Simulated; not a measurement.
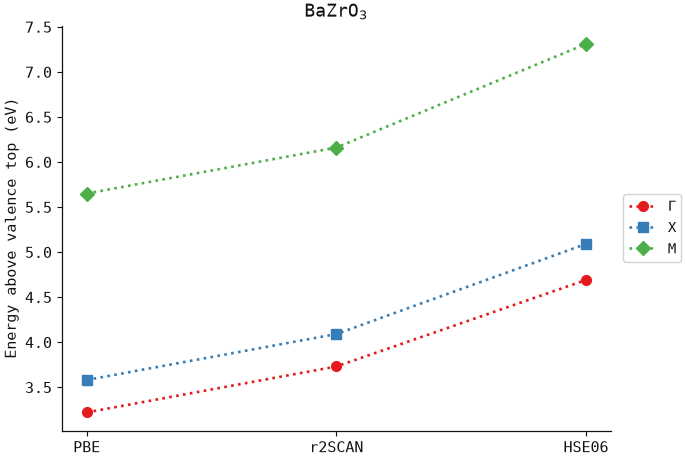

Lowest conduction level at each named k point, counted from the valence-band top at R, by several methods on one cell of cubic perovskite-type BaZrO₃, space group Pm-3m (No. 221), 5 atoms in the cell, relaxed with r2SCAN; cubic a = 4.205 Å. All runs are without spin-orbit coupling and carry no moments.

| method | program | Γ (eV) | X (eV) | M (eV) |
| --- | --- | --- | --- | --- |
| PBE | unnamed code | 3.22 | 3.58 | 5.65 |
| r2SCAN | unnamed code | 3.73 | 4.09 | 6.16 |
| HSE06 | unnamed code | 4.69 | 5.09 | 7.31 |

**What does PBE0 give? It was run as: PBE0, built-in PAW set, 4×4×4 k mesh, 420 eV cutoff, fixed occupations.**

PBE0 keeps the long-range exact exchange that HSE06 screens off, so it lies above HSE06, here by 0.75 eV at Γ. PBE0 gives 5.44 eV at Γ, 5.85 eV at X and 8.10 eV at M, which is +2.22 eV from PBE at Γ.

**Does PBE0 shift these levels rigidly from PBE?**

The shifts are +2.22 eV at Γ, +2.27 eV at X and +2.45 eV at M, and at points that aren't plotted +2.29 eV (R): over the named points that both runs hold, a spread of 0.23 eV on a mean of 2.31 eV, so one shift describes them only roughly.

**How do the methods rank at Γ?**

From low to high: PBE 3.22, r2SCAN 3.73, HSE06 4.69, PBE0 5.44 eV.

Settings. PBE: built-in PAW set, 6×6×6 k mesh, 420 eV cutoff, Fermi-Dirac smearing of 0.02 eV. r2SCAN: built-in PAW set, 6×6×6 k mesh, 500 eV cutoff, fixed occupations. HSE06: built-in PAW set, 4×4×4 k mesh, 420 eV cutoff, fixed occupations.

These are four of the 6 methods that were run on this cell. The cell was built by a generator and needn't be a form met in nature. r2SCAN, HSE06 and PBE0: the PAW data sets were made with another functional. LDA, GGA and most meta-GGA functionals understate gaps.

Wall-clock times with 5 atoms in the input: PBE band structure, 1.4 s; r2SCAN single point, 1.8 s; HSE06 single point, 23 s; PBE0 single point, 25 s. They ran on 4 threads of Intel Xeon Platinum 8375C (Ice Lake). Launch command: `dft run input.yaml --threads 4 --pin off --max-ram 7372MiB --backend cpu --events-out ev --progress --plain --runs-dir out`. This isn't a like-for-like benchmark. The hosts were shared with other jobs. The program was a development build.
